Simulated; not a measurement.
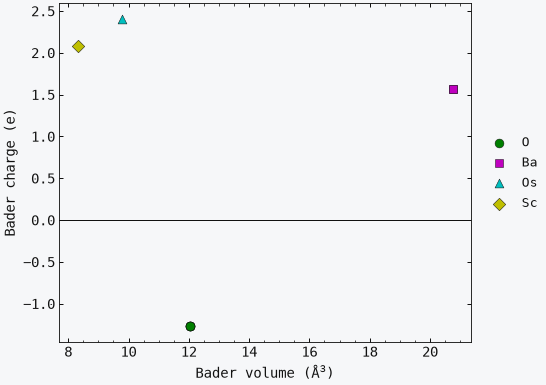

Source: calculation with the program.

Bader charges of the atoms (positive: electrons lost), against the volumes of their basins.

This input was run:

```
crystal:
  lattice:
    - [0.0, 4.03948695, 4.03948695]
    - [4.03948695, 0.0, 4.03948695]
    - [4.03948695, 4.03948695, 0.0]
  atoms:
    - { symbol: Os, position: [0.0, 0.0, 0.0], spin: 3.0 }
    - { symbol: Sc, position: [0.5, 0.5, 0.5] }
    - { symbol: Ba, position: [0.25, 0.25, 0.25] }
    - { symbol: Ba, position: [0.75, 0.75, 0.75] }
    - { symbol: O, position: [0.762409562, 0.237590438, 0.237590438] }
    - { symbol: O, position: [0.237590438, 0.762409562, 0.762409562] }
    - { symbol: O, position: [0.237590438, 0.762409562, 0.237590438] }
    - { symbol: O, position: [0.762409562, 0.237590438, 0.762409562] }
    - { symbol: O, position: [0.237590438, 0.237590438, 0.762409562] }
    - { symbol: O, position: [0.762409562, 0.762409562, 0.237590438] }
kpoints:
  mp_grid: { grid: [4, 4, 4], shift: [0.0, 0.0, 0.0] }
  band_path:
    path:
      - [0.375, 0.375, 0.75]
      - [0.0, 0.0, 0.0]
      - [0.5, 0.5, 0.5]
      - [0.5, 0.25, 0.75]
      - [0.5, 0.0, 0.5]
    npoints: 13
magnetization:
  spin_polarized: true
scf:
  occupations: { method: fermi_dirac, width: 0.0403 }
  lower_state_search: "off"
  max_iter: 200
hamiltonian:
  pseudopotentials: { kind: paw }
  xc: r2scan
basis:
  ecutwfc: 500
  fft_grid_basis: typed
output:
  forces: true
  stress: true
  eigenvalues: true
  bader: true
  populations: true
  elf: true
  write_potential: true
  volumetric_format: npy
  dos:
    e_range: [-12, 8]
    de: 0.05
    projected: { site_lists: { Ba: [Ba], O: [O], Os: [Os], Sc: [Sc] } }
checkpoint:
  read: saved_state
```

### Which way does charge flow, and how much?

The Bader charges are Os +2.41 e, Sc +2.08 e, Ba +1.57 e and O −1.27 e. Summed over the cell, Ba gives up most (3.1 e) and O takes most (7.6 e).

### Which atoms take the most room?

Ba has the largest basins, 20.8 Å³ on average, and Sc the smallest, 8.3 Å³.

The structure was built from a prototype or by substitution, so it need not be a known phase. The atoms aren't at rest in this cell (largest force 1.6 eV/Å), so the relaxed material can differ. The cell is at 8 GPa in this functional. Spin-orbit coupling is left out, which matters for Os.

Cost: the run behind this (10 atoms in its input) took 62 s of wall time on 2 threads (processor not recorded). The program was a development build.
